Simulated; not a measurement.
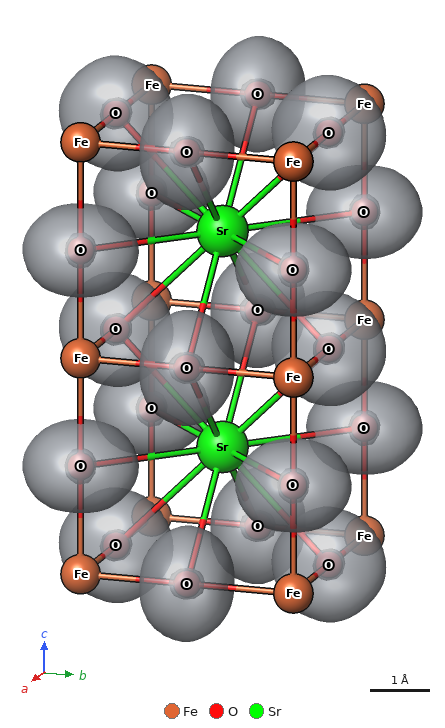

Figure 1: SrFeO3. Isosurface of the electron localisation function at 0.6 (grey), seen slightly off an axis. Only the valence region is drawn (cores and ρ < 0.01 e/Å³ removed). Sticks mark near contacts.

Space group Pm-3m; built by placing these elements on a known structure type; computed pressure about 4 GPa in this cell; Hubbard U of 1.65 eV on Fe d only; spin-polarised.

Level of theory: DFT, PAW plane waves, PBE+U.

Core electrons are frozen (PAW), and the valence fields are smoothed inside the atomic spheres.

### Identify the bonds, lone pairs and shells in this picture.

At this value the surface marks out six regions wrapped around O (the valence shell of each), counted in one cell of 10 atoms. Regions shared between cells count once. Profiles from the grid: Fe–O (1.92 Å): the ELF peaks at about 0.80 in the valence shell of O, 0.6 Å from its nucleus, and is about 0.20 at the midpoint (no localised pair shows between them). Sr–O (2.72 Å): the ELF is about 0.05 at the midpoint: no shared electron pair shows on this line.

### What Bader charges does the calculation give?

Electrons move from Fe and Sr towards O. Bader charges: Fe +1.80, O −1.13 and Sr +1.60 e.

The run behind this (10 atoms in its input) took 2.3 min of wall time on 2 threads (processor not recorded). The command was `dft run input.yaml --threads 2 --pin off --max-ram 5120MiB --backend cpu --events-out ev --progress --plain --runs-dir out`. The program was a development build.
